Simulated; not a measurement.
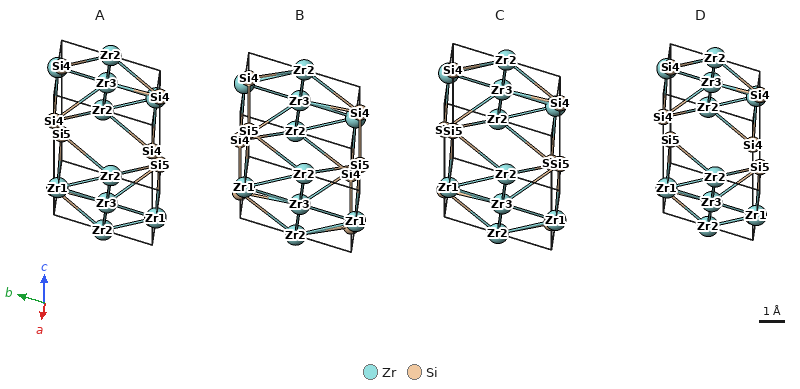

4 geometries from one relaxation of a crystal of Zr3Si2 (a generated structure, set up in P6/mmm) (coarse preliminary run), in shuffled order. Style: ball-and-stick. Shown: the cell of the calculation, from a free direction.

All numbers below come from DFT PBE, scalar-relativistic, plane waves, PAW. (plane-wave cutoff 420 eV; k-point mesh 6 × 6 × 4; occupations gaussian; smearing width 0.1 eV; no spin polarisation; cell and atoms relaxed; force threshold 0.04 eV/Å; at most 70 steps)

### Put them in the order of the run, from the start to the converged end.

D, A, C, B. They are steps 0, 2, 4, 11, at +2747 meV per atom, +716 meV per atom, +94.6 meV per atom relative to the last. After 9 accepted moves (11 points after the start) the energy has fallen by 2747 meV per atom. The largest force component goes from 7.5 to 0.0021 eV/Å. The pressure goes from 90.20 to −0.26 GPa. At 2 points the geometry stayed and the basis and grid were re-selected for the new cell (energy shift of 16.0 meV per atom at most each time). The largest moves relative to the cell, 0.24 Å, are those of Si4 and Si5. Si5 goes along +c. Zr stays in place. The volume changes by +34.3 %, with a = b 4.441 → 5.517 Å (+24.2 %), c 5.544 → 4.825 Å (−13.0 %). Some distances before and after: Si4–Si5 3.357 → 2.438 Å, Zr1–Zr2 2.220 → 2.758 Å, Zr1–Si4 2.475 → 3.006 Å, Si4–Si5 (another image) 2.187 → 2.387 Å. The space group stays P6/mmm (No. 191).

Time and hardware: the PBE cell relaxation behind this (5 atoms in its input) took 2.1 min on one thread of Intel Xeon at 2.5 GHz (Skylake/Cascade Lake), with a peak memory of 0.43 GiB. The command was `dft run input.yaml --threads 1 --pin off --max-ram 2560MiB --backend cpu --events-out ev --progress --plain --runs-dir out`. The host was shared, so the time is rough. The program was a development build.
